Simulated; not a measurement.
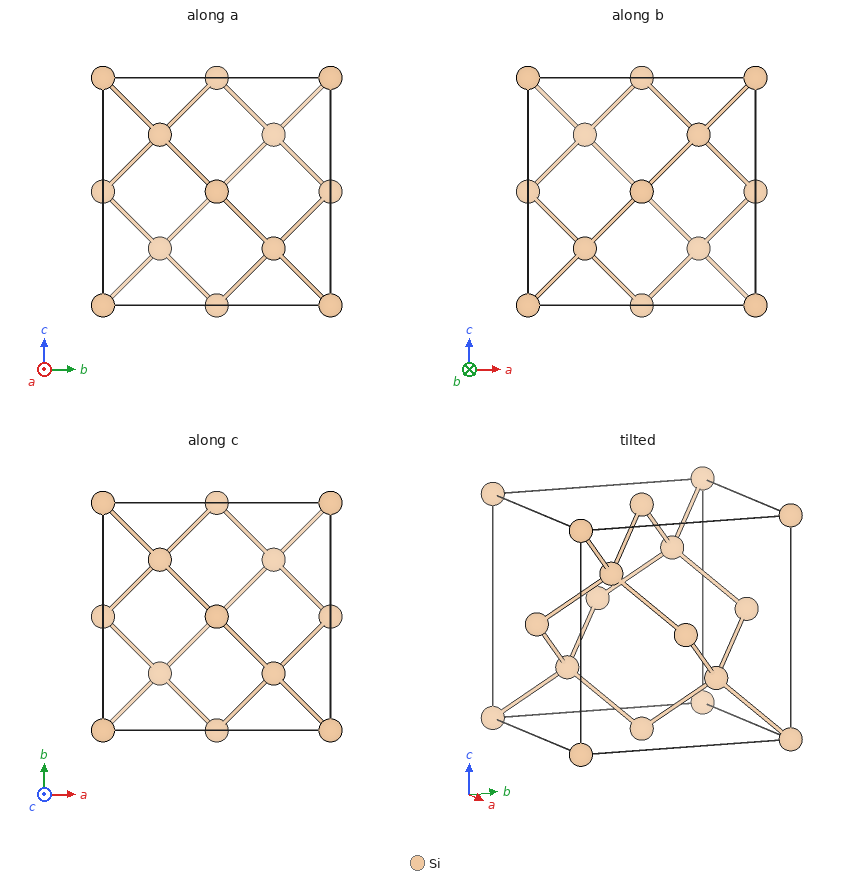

The figure gives a ball-and-stick picture of the atoms, viewed along the a axis, along the b axis, along the c axis and slightly off an axis. One conventional unit cell is framed, with atoms on its boundary repeated.

Lattice parameters: a = 5.420 Å, b = 5.420 Å, c = 5.420 Å, α = 90.00°, β = 90.00°, γ = 90.00°.

Q: Write down what is shown as a table of Wyckoff sites.

A: Space group Fd-3m:1 (No. 227).
```
atom  site       x       y       z
  Si    8a  0.0000  0.5000  0.5000
```

The initial geometry was a structure type filled with this element by a generator (whether the element takes this form wasn't checked). The cell was then strained or its atoms displaced on purpose. An electronic-structure calculation with the program was run on it.

Cost: the PBE single point behind this (2 atoms in its input) took 0.43 s of wall time on 4 threads (processor not recorded). The program was a development build.
